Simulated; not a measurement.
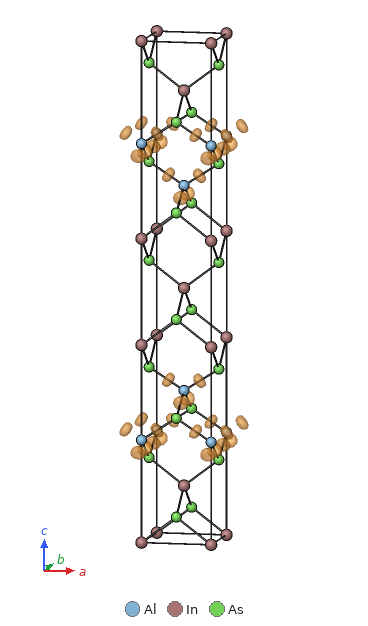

*Al2In3As5. Isosurface of the ELF at 0.85 (orange), seen slightly off an axis. Core shells and regions of very low density are left out. Sticks mark near contacts.*

Space group I-4m2; a structure generated by program, which may or may not match a known phase; computed pressure about −2 GPa in this cell.

Level of theory: DFT PBEsol, scalar-relativistic, plane waves, PAW.

Core electrons are frozen (PAW), and the valence fields are smoothed inside the atomic spheres.

```
CELL_PARAMETERS angstrom
4.23580 0.00000 0.00000
0.00000 4.23580 0.00000
0.00000 0.00000 30.07160
ATOMIC_POSITIONS crystal
Al 0.00000 0.00000 0.20444
Al 0.50000 0.50000 0.70444
Al 0.50000 0.50000 0.29556
Al 0.00000 0.00000 0.79556
In 0.50000 0.50000 0.10607
In 0.00000 0.00000 0.60607
In 0.00000 0.00000 0.39393
In 0.50000 0.50000 0.89393
In 0.00000 0.00000 0.00000
In 0.50000 0.50000 0.50000
As 0.50000 0.00000 0.25000
As 0.00000 0.50000 0.75000
As 0.00000 0.50000 0.34038
As 0.50000 0.00000 0.84038
As 0.50000 0.00000 0.44694
As 0.00000 0.50000 0.94694
As 0.50000 0.00000 0.05306
As 0.00000 0.50000 0.55306
As 0.00000 0.50000 0.15962
As 0.50000 0.00000 0.65962
```

Where are the electrons localised?

Answer. The surface consists of 16 regions between bonded Al–As atoms (shared pairs), counted in one cell of 20 atoms. Any copies at cell faces, edges or corners count once. Along the contacts the grid gives the following. Al–As (2.51 Å): the ELF peaks at about 0.90 between the atoms, as expected for a covalent bond. In–As (2.65 Å): the ELF peaks at about 0.75 between the atoms.

What Bader charges does the calculation give?

Answer. Electrons move from Al and In towards As. Bader charges: Al +1.88, In +0.71 and As −1.86 to −0.71 e.

Timing: the PBEsol single point behind this (10 atoms in its input) took 8.1 min (wall time) on 4 threads of Arm Neoverse V2, with a peak memory of 4.2 GiB. The command was `dft run input.yaml --threads 4 --pin off --max-ram 8192MiB --backend cpu --events-out ev --progress --plain --runs-dir out`. The host was shared with other jobs. The program was a development build.
